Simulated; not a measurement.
System: zincblende GaN, space group F-43m, 2 atoms in the primitive cell, relaxed with r2SCAN; unstrained, cubic a = 4.498 Å. All lengths are scaled by the strain listed; symmetry fixes the atoms. Points keep the names and reduced coordinates of the unstrained primitive cell. Computed with an electronic-structure code: PBE, built-in PAW set, no spin polarisation, no spin-orbit coupling, 10×10×10 k mesh, 420 eV cutoff, Fermi-Dirac smearing of 0.02 eV.

At 0 % the lowest conduction levels at the points plotted lie 1.76 eV (Γ), 3.36 eV (X), 4.68 eV (L) and 5.01 eV (U) above the valence top at Γ.

Question: How does each level move from −5.09 % to +5.64 %?

Answer: Γ falls by 2.03 eV, X falls by 0.08 eV, L falls by 2.17 eV and U falls by 0.54 eV. Straight lines through the points have slopes of −190 at Γ, −8 at X, −204 at L and −50 at U (meV for each 1 % of strain). The points bend away from straight lines by up to 0.04 eV, so these are means over the range. The lowest is the one at Γ, over the whole range, so among these points the gap stays direct.

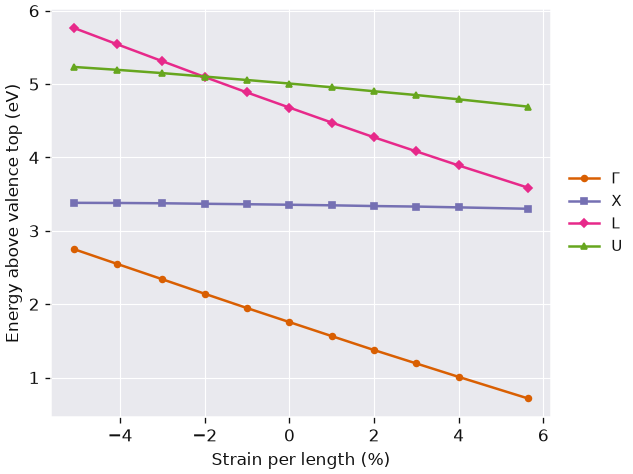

Lowest conduction level at each named k point, counted from the valence-band top at Γ. The names follow the standardised cell of this lattice; in reduced coordinates of the cell that was run, X is (−0.5, −0.5, 0), L is (0, 0, 0.5) and U is (−0.375, −0.375, 0.25).

```csv
strain,Γ (eV),X (eV),L (eV),U (eV)
−5.09 %,2.75,3.38,5.76,5.23
−4.07 %,2.55,3.38,5.54,5.19
−3 %,2.34,3.38,5.31,5.15
−2 %,2.14,3.37,5.10,5.10
−1 %,1.95,3.36,4.89,5.06
0 %,1.76,3.36,4.68,5.01
+1 %,1.56,3.35,4.48,4.96
+2 %,1.38,3.34,4.28,4.90
+3 %,1.19,3.33,4.08,4.85
+4 %,1.01,3.32,3.89,4.79
+5.64 %,0.72,3.30,3.59,4.69
```

LDA, GGA and most meta-GGA functionals understate gaps. The usual form of GaN is wurtzite.

Cost: 11 timed runs behind this (PBE single point; inputs of 2 atoms) took 0.71 to 8 s of wall time each (median 0.86 s), on 2 to 4 threads of AMD EPYC 7R13 (Zen 3) or Intel Xeon Platinum 8259CL (Skylake/Cascade Lake), where recorded. Launch command of the longest: `dft run input.yaml --threads 2 --pin off --max-ram 2211MiB --backend cpu --events-out ev --progress --plain --runs-dir out`. Some hosts were shared with other jobs. The program was a development build.
